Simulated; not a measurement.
Consider As$_{2}$O$_{5}$.

```
As O
1.0
     8.84518    0.00000    0.00193
     0.00000    4.52150    0.00000
    -1.73105    0.00000    4.26729
As O
4 10
Direct
  0.29693 0.99059 0.29386
  0.79693 0.49059 0.29386
  0.20307 0.49059 0.70614
  0.70307 0.99059 0.70614
  0.18015 0.74027 0.01758
  0.68015 0.24027 0.01758
  0.34214 0.71051 0.62171
  0.84214 0.21051 0.62171
  0.31985 0.24027 0.98242
  0.81985 0.74027 0.98242
  0.15786 0.21051 0.37829
  0.65786 0.71051 0.37829
  0.00000 0.61722 0.50000
  0.50000 0.11722 0.50000
```

Space group C2; a structure generated by program, which may or may not match a known phase; not relaxed (largest force 0.5 eV/Å); computed pressure about −8 GPa in this cell.

Theory: DFT r2SCAN, scalar-relativistic, plane waves, PAW.

What will maps of the valence pseudo-density and electron localisation function show?

As–O (1.78 Å): ρ at the midpoint is about 1.1 e/Å³; the ELF peaks at about 0.80 between the atoms.
Bader's partition of the density gives As +2.83 and O −1.13 e.

Does the calculation give a band gap?

It is gapped, with a Kohn–Sham gap of 1.8 eV on the k-point mesh (the band edges may lie off the mesh, which would make the gap smaller).

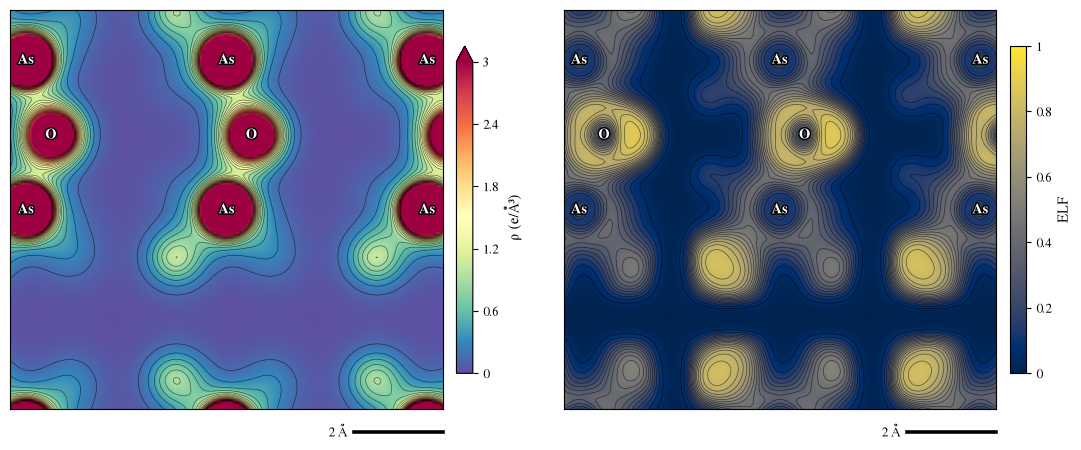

Computed valence pseudo-density and electron localisation function on the (101̄) plane of the conventional cell, in this order. Atoms just off the plane (O, 0.7 Å away) can leave unmarked features too.

The density is the valence pseudo-density of a PAW calculation; it isn't the true density close to the nuclei.

Cost: the r2SCAN single point behind this (7 atoms in its input) needed 3.7 min on one thread of Intel Xeon 6975P-C (Granite Rapids), with a peak memory of 1.4 GiB. Command: `dft run input.yaml --threads 1 --pin off --max-ram 2560MiB --backend cpu --events-out ev --progress --plain --runs-dir out`. The host was shared, and the program was a development build.
